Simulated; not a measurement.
Single-point calculation, with input and output: Ge

Ge (Pm-3m, 1 atom in the cell), computed with DFT, revPBE, plane waves, PAW, no spin polarisation.

The structure was made by a generator, so it may or may not be a known phase. Figures and captions count atoms from 1; the log counts them from 0 in places.

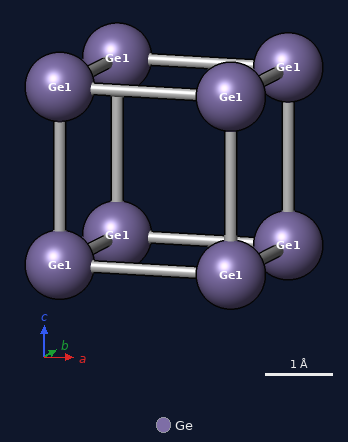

Fig. 1: The structure as given in the input (ball-and-stick view of the cell of the calculation, seen slightly off an axis; atoms are numbered from 1 in the order of the input). Near neighbours in the crystal (not all of them lie inside the picture): Ge has 6 Ge at 2.71 Å.

### Key numbers

| quantity | value |
| --- | --- |
| outcome | converged |
| space group (tolerance 0.01 Å) | Pm-3m (221) |
| electrons treated | 14 |
| free energy | −4298.7979 eV |
| Fermi energy | 10.058 eV |
| gap on the k-point mesh | none (metallic) |
| pressure | 1.18 GPa |
| largest force (length of the vector) | under 0.001 eV/Å |
| hardware | 1 thread of AMD EPYC (Zen 3), 189 GiB of memory available, shared host |
| wall time | 7.5 s |
| peak memory | 0.36 GiB |

### Notes

Settings noted for this run: hamiltonian.xc set to revpbe (from pbe).

### Input
```yaml
crystal:
  lattice:
    - [2.7112568595, 0.0, 0.0]
    - [0.0, 2.7112568595, 0.0]
    - [0.0, 0.0, 2.7112568595]
  atoms:
    - { symbol: Ge, position: [0.0, 0.0, 0.0] }
basis:
  ecutwfc: 420
kpoints:
  mp_grid: { grid: [20, 20, 20] }
hamiltonian:
  xc: revpbe
scf:
  occupations: { method: gaussian, width: 0.1 }
output:
  forces: true
  eigenvalues: true
  stress: true
```

Run as:
```bash
dft run input.yaml --threads 1 --pin off --max-ram 2560MiB --backend cpu --events-out ev --progress --plain --runs-dir out
```

### Log
```
Engine: dft, x86_64-unknown-linux-gnu
Pseudopotentials: kind: paw
Pseudopotential: Ge, paw, valence charge 14, recommended cutoff 420 eV (normal), Ge.paw
Functional definition: revPBE
  parameter kappa = 1.245
  parameter beta = 0.06672455060314922
  exchange = pbe_x(kappa = kappa, mu = beta*pi^2/3)
  correlation = pbe_c(beta = beta)
Crystal: 1 atoms, lattice volume = 19.930 Å³
Basis set: ecut = 420 eV, 389 PW (Γ), exchange–correlation on 40×40×40 points (8 copies of the dense FFT grid, shifted against one another)
Bands: 11, of which v1, the nominal top of the filled ones, is band 7 counted from 1 (6 counted from 0)
Symmetry: 48 space group operations
Space group: Pm-3m (ITA 221), of the structure as read, at distance tolerance 2.7e-5 Å
k-points: 286 of 8000
Non-local potential: Ge, projectors of the file, l = 0: 2, l = 1: 2, l = 2: 3, l = 3: 1
PAW form: soft (Blöchl's): semilocal exchange-correlation on the pseudo side does not see the compensation charge
PAW frozen core: Ge, regenerated for the run's functional, and the local potential with it (the file was generated under x = pbe(κ = 0.804, μ = 0.2195149727645171), c = pbe(β = 0.06672455060314922))
PAW one-centre angular grid: Ge, 590 points (default); XC on 64 Gauss nodes
Initial density: superposition of atomic densities (neutral atoms: chi_scale 0, normalization atom), corrected by the library's trained network
Initial wavefunctions: pseudopotential atomic-orbital guess
Functional: x = revpbe(κ = 1.245, μ = 0.2195149727645171), c = pbe(β = 0.06672455060314922)
SCF iter   1: F=—  HF=-4298.798154 eV  |F-HF|=—  |Δ(HF+E_count)|=         —  Δρ=1.79e-3  dr2=4.11e-4  ethr=1.77e-3  ⟨swp⟩=5.1  Hψ=18099  notcnv=0
preconditioner: auto → none  [metal: Δε(μ)=0.041 eV  Ē_g=27.164 eV  σ=0.100 eV  W_gap=0.23  n_scr=6 (ndim 8)  ℏωp=31.1 eV  f_vac=0.000  D(μ)=0.50/eV (n_scr^D=0)  sad-step TF]
SCF iter   2: F=—  HF=-4298.797853 eV  |F-HF|=—  |Δ(HF+E_count)|=   3.01e-4  Δρ=9.21e-4  dr2=2.37e-4  ethr=2.94e-6  ⟨swp⟩=2.0  Hψ=7092  notcnv=0
SCF iter   3: F=—  HF=-4298.797856 eV  |F-HF|=—  |Δ(HF+E_count)|=   3.67e-6  Δρ=4.13e-4  dr2=3.60e-5  ethr=1.69e-6  ⟨swp⟩=2.0  Hψ=4844  notcnv=0
SCF iter   4: F=—  HF=-4298.797866 eV  |F-HF|=—  |Δ(HF+E_count)|=   9.08e-6  Δρ=4.18e-5  dr2=2.54e-7  ethr=2.57e-7  ⟨swp⟩=2.0  Hψ=3634  notcnv=0
iter 5 did not close the SCF: its close was put off for the readings that it lacked (scf_convergence_deferred on its scf_iter line)
SCF iter   5: F=-4298.797866 eV  HF=-4298.797866 eV  |F-HF|=3.04e-8  |Δ(HF+E_count)|=   3.66e-7  Δρ=1.02e-5  dr2=9.77e-9  ethr=1.82e-9  ⟨swp⟩=2.0  Hψ=5110  notcnv=0
SCF iter   6: F=-4298.797866 eV  HF=-4298.797866 eV  |F-HF|=4.98e-10  |Δ(HF+E_count)|=   1.24e-8  Δρ=1.31e-6  dr2=1.62e-10  ethr=6.98e-11  ⟨swp⟩=1.6  Hψ=9979  notcnv=0
SCF 1 converged in 6 iterations: F = -4298.797866 eV  dr2 = 1.62e-10
  greatest PAW one-centre occupation: 0.998 electrons in one spin orbital (limit 2), on the Ge atom at site 0 (counted from 0), in its partial waves of l = 2
```

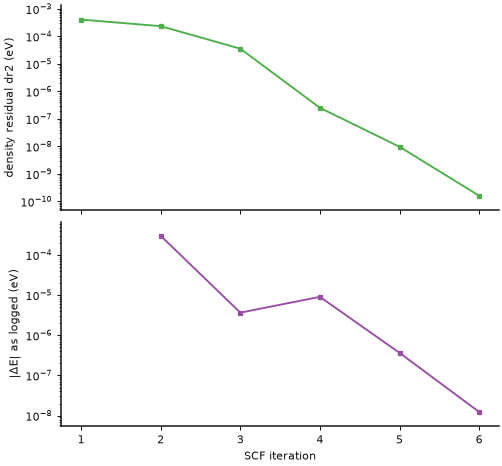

Fig. 2: Convergence of the self-consistent field: density residual dr2 and size of the energy change against the SCF iteration. The residual falls at every step.

```
SCF converged after 6 iterations
Free energy (F): -4298.797866 eV
Harris-Foulkes:  -4298.797866 eV  (|F-HF|=4.98e-10)
Internal energy: -4298.795379 eV  (E = F + TS)
E sigma→0 (E₀):  -4298.796622 eV
Entropy (-TS):   -0.002487 eV (-2.487 meV/atom)
Fermi energy:    10.058205 eV
--- Per-component energies (eV) ---
  E_band       = -124.740445
  E_kinetic    = 110.219244
  E_local      = -2223.365047  (includes V_loc(G=0)·N_el)
  E_nonlocal   = 416.084154
  E_hartree    = 972.162282
  E_xc         = -75.400786
  E_vxc        = -64.174959  (∫ρ·V_xc dr)
  E_paw        = -2021.597626  (= ΣΔE_a)
  E_vpaw       = -307.829464  (= ΣTr[D̂ρ^β])
  E_aug_tail   = 0.000307  (compensation charges beyond the density's cutoff)
  E_ewald      = -1476.767357
  E_core_change = -0.130548  (= ΣΔE_core)
  E_smearing   = -0.002487  (= −TS)
  E_closure    = 0.000000  (closes the sum)
  Σ components = -4298.797866   (vs F -4298.797866, Δ=0.00e0)
--- Forces (eV/Å), atoms counted from 1 ---
  atom   1  Ge    -0.00000000     0.00000000    -0.00000000
  max |Σ_I F_I| component: 2.47e-32 eV/Å
--- Stress (GPa, compression-positive) ---
        1.183191      -0.000000       0.000000
        0.000000       1.183191       0.000000
        0.000000      -0.000000       1.183191
  P = ⅓ Tr σ = 1.1832 GPa (11.832 kbar)
--- Band table (eV; the first three rows and the last of 286) ---
  k-point 0: bands = ["-14.5949", "-14.5949", "-14.3537", "-14.3537", "-14.3537", "-2.6444", "16.6726", "16.6726", "16.6726", "20.0025", "20.0025"]
  k-point 1: bands = ["-14.5946", "-14.5903", "-14.3553", "-14.3553", "-14.3536", "-2.5955", "15.8569", "16.7196", "16.7196", "20.0457", "20.6562"]
  k-point 2: bands = ["-14.5937", "-14.5767", "-14.3598", "-14.3598", "-14.3532", "-2.4491", "14.3258", "16.8597", "16.8597", "20.1752", "21.4658"]
  k-point 285: bands = ["-14.4943", "-14.4943", "-14.4943", "-14.2746", "-14.2746", "9.5796", "10.4045", "10.4045", "10.4045", "16.9157", "16.9157"]
```

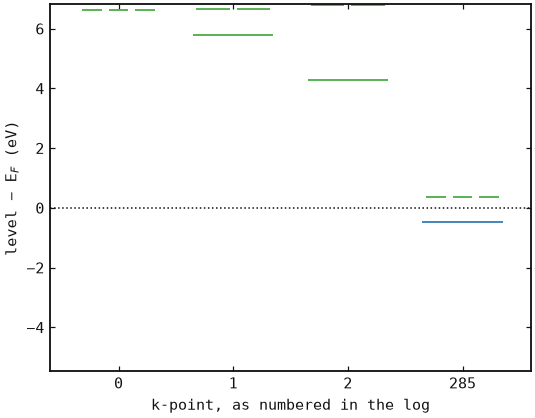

Fig. 3: Kohn–Sham levels near the Fermi level (dotted) at the few k-points that the log prints; levels within 0.02 eV of each other stand side by side. The system is metallic on the full mesh.
